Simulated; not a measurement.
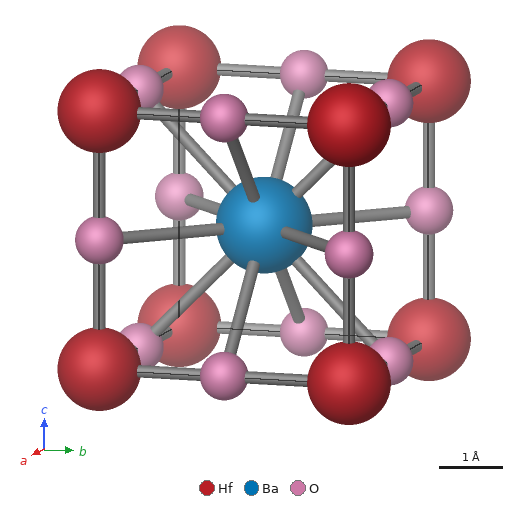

Crystal structure, ball-and-stick style, seen slightly off an axis. Thin lines show the conventional unit cell, with boundary atoms drawn in all their periodic places. Cell: a = 4.23 Å, b = 4.23 Å, c = 4.23 Å, α = 90.00°, β = 90.00°, γ = 90.00°.

Shown is a generated cell, made by putting these elements into a known structure type (the compound may or may not exist in this form), as it stood before any relaxation. A calculation with the program used it as input.

Question: State composition, symmetry and coordination.

Answer: The structure is one of BaHfO3. It is primitive cubic, space group Pm-3m (No. 221). Prototype: cubic perovskite. Cell content: 1 Ba, 1 Hf, 3 O, that is 1 formula unit. The neighbours of Hf are six O in an octahedral arrangement at about 2.1 Å. The coordination shell of Ba holds twelve O in a cuboctahedral arrangement at about 3.0 Å. O is coordinated by four Ba and two Hf in a distorted octahedral arrangement (about 3.0 Å to Ba, 2.1 Å to Hf). The bonds build a three-dimensional framework.

Method used: unnamed code, DFT, PAW plane waves, PBEsol. It ran with plane waves up to 420 eV, k-point mesh 6×6×6, Fermi-Dirac smearing of 0.012 eV, no spin polarisation.

Question: Classify it as metallic or gapped, with the value.

Answer: An insulator at this level, with a gap of 3.49 eV on the k-mesh.

Question: Predict the Bader charges.

Answer: Ba +1.53 e; Hf +2.56 e; O -1.36 e.

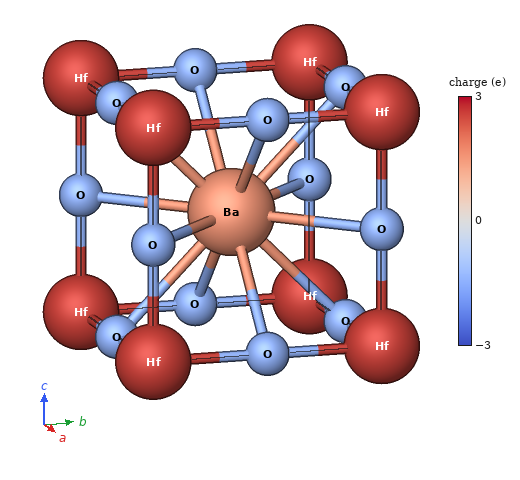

The atoms coloured by those charges. The run's cell of 5 atoms is drawn.

Question: Has the structure come to rest?

Answer: No. All forces vanish to within 0.01 eV/Å. The pressure is -7.4 GPa, so the cell would contract.

Timing: the run behind this (5 atoms in its input) took 24 s on one thread (processor not recorded). The program was a development build.
